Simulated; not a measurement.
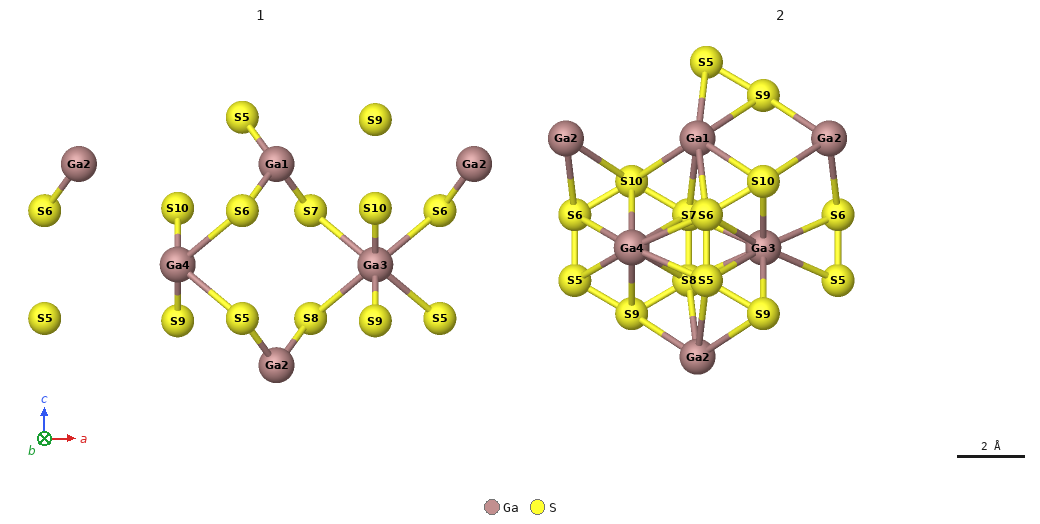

Two geometries of crystalline Ga2S3 (built on the K2P3-69 type type), drawn at one scale. One is the start of a relaxation, the other its converged end. A ball-and-stick model of the atoms within 5.8 Å of the atom that moves most (axes of the conventional cell (4 times the calculation's cell)), seen along the b axis. Lengths and directions refer to the drawn axes.

Method: DFT, PBEsol, plane waves, PAW. (plane-wave cutoff 420 eV; k-point mesh 4 × 4 × 4; occupations fermi dirac; smearing width 0.03 eV; no spin polarisation; cell and atoms relaxed; force threshold 0.01 eV/Å; at most 120 steps)

Which one is relaxed?

Answer. Structure 1 is the relaxed one. After 31 accepted moves (36 points after the start) the energy has fallen by 864 meV per atom. The largest force component goes from 3.9 to 0.009 eV/Å. Pressure: 9.68 GPa at the start and −0.01 GPa at the end. The line search rejected the trial steps at points 17, 33 of the run, counted from 0. At 3 points the geometry stayed and the basis and grid were re-selected for the new cell (energy shift of 10.7 meV per atom at most each time). The largest moves relative to the cell, 1.59 Å, are those of S5, S6, S7 and S8. S7 goes along [2 0 1]. By element the largest moves are S 1.59 Å, Ga 0.11 Å. The volume changes by −3.3 %, with a 7.862 → 11.803 Å (+50.1 %), b 8.551 → 5.971 Å (−30.2 %), c 13.036 → 12.020 Å (−7.8 %). Near-neighbour distances that change, for instance: S5–S9 1.968 → 3.973 Å, Ga3–S5 3.049 → 4.548 Å, S5–S6 1.966 → 3.219 Å, Ga1–S5 3.134 → 2.284 Å. Near contacts open: S5–S6 (1.97 → 3.22 Å), S5–S9 (1.97 → 3.97 Å), S6–S10 (1.97 → 3.97 Å), S7–S10 (1.97 → 3.97 Å). The space group stays Fmmm (No. 69).

Cost: the PBEsol relaxation behind this (10 atoms in its input) needed 2.6 min on 4 threads of Arm Neoverse V1, with a peak memory of 0.76 GiB. Launch command: `dft run input.yaml --threads 4 --pin off --max-ram 4608MiB --backend cpu --events-out ev --progress --plain --runs-dir out`. The host was shared, so the time is rough. The program was a development build.
